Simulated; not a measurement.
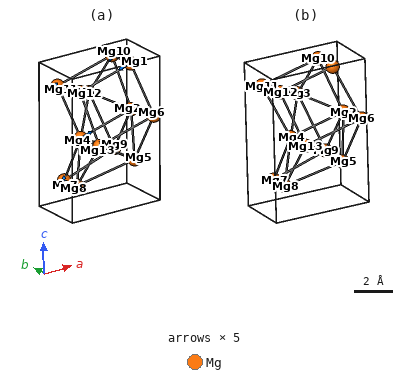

The structure of an amorphous cell of composition Mg (coarse preliminary run) before (left) and after (right) a relaxation, at one scale. The blue arrows give the displacements (the part carried along by the change of the cell is left out), magnified 5 times.

Style: ball-and-stick. Shown: the cell of the calculation, reduced to other axes, slightly off an axis. Lengths and directions refer to the drawn axes.

Case: atoms packed at random at 1.25 times the crystal's volume, relaxed further on a centred mesh.

All numbers below come from DFT PBE, scalar-relativistic, plane waves, PAW. (plane-wave cutoff 420 eV; k-point mesh 4 × 3 × 3; occupations gaussian; smearing width 0.1 eV; no spin polarisation; cell and atoms relaxed; force threshold 0.04 eV/Å; at most 25 steps)

> Summarise the run.

After 3 accepted moves (4 points after the start) the energy has fallen by 27.2 meV per atom. Largest force component: 0.047 eV/Å at the start, 0.023 eV/Å at the end. Pressure: 0.23 GPa at the start and 0.00 GPa at the end. At 1 point the geometry stayed and the basis and grid were re-selected for the new cell (energy shift of less than 0.05 meV per atom at most each time). The largest moves relative to the cell, 0.27 Å, are those of Mg2 and Mg12. Mg12 goes along [−3 −1 1]. Cell: a 5.464 → 5.745 Å (+5.1 %), b 7.641 → 7.297 Å (−4.5 %), c 7.785 → 7.759 Å (−0.3 %), α 89.4° → 88.7°, β 80.0° → 83.1°, γ 74.8° → 73.1°. Volume +0.1 %. Some distances before and after: Mg1–Mg7 3.401 → 3.610 Å, Mg3–Mg10 3.197 → 2.995 Å, Mg4–Mg9 3.410 → 3.611 Å, Mg2–Mg9 3.368 → 3.175 Å.

Limits of the set-up: the periodic images lie only 5.5 Å apart, so the values are limited by the cell's size.

The PBE cell relaxation behind this (13 atoms in its input) took 90 s on 2 threads of Arm Neoverse V2, with a peak memory of 0.74 GiB. Launch command: `dft run input.yaml --threads 2 --pin off --max-ram 4096MiB --backend cpu --events-out ev --progress --plain --runs-dir out`. The host was shared, and the program was a development build.
